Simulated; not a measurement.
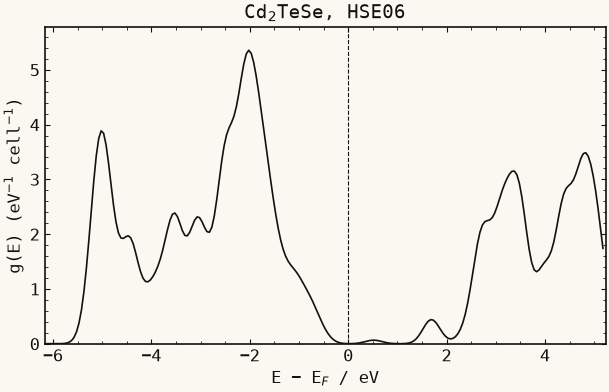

Density of states. Energies are counted from the Fermi level, put mid-gap where there is a gap. The curve is built from the levels of the k mesh with Gaussians 0.4 eV wide, which also blur the band edges.

Calculation on Cd2TeSe, space group P3m1, 4 atoms in the cell; a = 4.49 Å, b = 4.49 Å, c = 7.34 Å, α = 90.00°, β = 90.00°, γ = 120.00°.

Level of theory: DFT, HSE06, plane waves, PAW, no spin polarisation, 6×6×2 k mesh, 420 eV cutoff.

Q: Is there a gap at the Fermi level, and how wide?

A: There is a gap; over the k points computed it is 1.04 eV (direct among those points).

Q: Where is the tallest peak of the filled states in the window?

A: Within the window shown, the tallest peak of the filled states lies 1.5 eV under the valence-band top, at about 5.4 states per eV and cell.

Spin-orbit coupling is left out, which matters for Te. The k mesh is coarse, so the curve is spiky and fine features aren't converged.

Timing: the HSE06 single point behind this (4 atoms in its input) took 45 s on 4 threads of Arm Neoverse V2. Command: `dft run input.yaml --threads 4 --pin off --max-ram 3686MiB --backend cpu --events-out ev --progress --plain --runs-dir out`. The host was shared, so the time is rough. The program was a development build.
